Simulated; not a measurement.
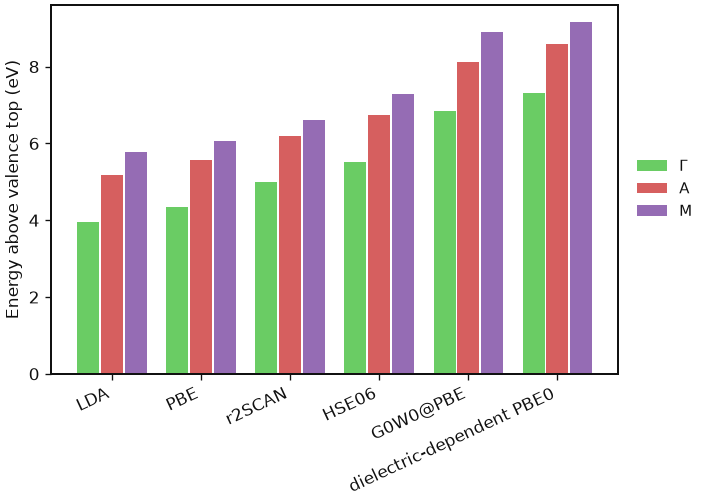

Lowest conduction level at each named k point, counted from the valence-band top at Γ, by several methods on one cell of NiAs-type KBr, space group P6_3/mmc (No. 194), 4 atoms in the cell, relaxed with r2SCAN; a = 4.559 Å, c = 8.020 Å (hexagonal axes). All runs are without spin-orbit coupling and carry no moments.

Q: Does G0W0@PBE shift these levels rigidly from PBE?

A: The shifts are +2.49 eV at Γ, +2.56 eV at A and +2.83 eV at M, and at points that aren't plotted +2.87 eV (L), +2.80 eV (K) and +2.75 eV (H): over the named points that both runs hold, a spread of 0.38 eV on a mean of 2.72 eV, so one shift describes them only roughly.

Q: How do the methods rank at Γ?

A: From low to high: LDA 3.95, PBE 4.35, r2SCAN 4.99, HSE06 5.52, G0W0@PBE 6.84, dielectric-dependent PBE0 7.32 eV.

Q: Do the methods agree on which of these conduction levels is lowest?

A: Yes: all put it at Γ.

| method | program | Γ (eV) | A (eV) | M (eV) |
| --- | --- | --- | --- | --- |
| LDA | unnamed code | 3.95 | 5.19 | 5.77 |
| PBE | unnamed code | 4.35 | 5.56 | 6.07 |
| r2SCAN | unnamed code | 4.99 | 6.20 | 6.62 |
| HSE06 | unnamed code | 5.52 | 6.74 | 7.29 |
| G0W0@PBE | unnamed code | 6.84 | 8.12 | 8.90 |
| dielectric-dependent PBE0 | unnamed code | 7.32 | 8.58 | 9.15 |

Settings. LDA: built-in PAW set, 6×6×4 k mesh, 420 eV cutoff, fixed occupations. PBE: built-in PAW set, 6×6×4 k mesh, 420 eV cutoff, Fermi-Dirac smearing of 0.02 eV. r2SCAN: built-in PAW set, 6×6×4 k mesh, 500 eV cutoff, fixed occupations. HSE06: built-in PAW set, 6×6×2 k mesh, 420 eV cutoff, fixed occupations. G0W0@PBE: PBE, built-in PAW set, 6×6×2 k mesh, 420 eV cutoff, fixed occupations, G0W0 with empty bands 430, screening cutoff 120 eV and frequency treatment contour deformation. dielectric-dependent PBE0: built-in PAW set, 6×6×2 k mesh, 420 eV cutoff, fixed occupations.

These are six of the 7 methods that were run on this cell. Spin-orbit coupling is left out, which matters for Br. The usual form of KBr is rocksalt. LDA, r2SCAN, HSE06 and dielectric-dependent PBE0: the PAW data sets were made with another functional. LDA, GGA and most meta-GGA functionals understate gaps. G0W0@PBE: the k mesh is thin for GW. The GW values are at finite bands, cutoffs and mesh, short of the basis limit.

Timing: 6 timed runs behind this (inputs of 4 atoms) took 6.5 s to 15 min of wall time each (median 2.3 min), on 2 threads of Intel Xeon at 2.5 GHz (Skylake/Cascade Lake). For example: LDA single point, 6.5 s; PBE band structure, 12 s; r2SCAN single point, 15 s; HSE06 single point, 4.4 min. Launch command: `dft run input.yaml --threads 2 --pin off --max-ram 2211MiB --backend cpu --events-out ev --progress --plain --runs-dir out`. This isn't a like-for-like benchmark. The hosts were shared with other jobs. The program was a development build.
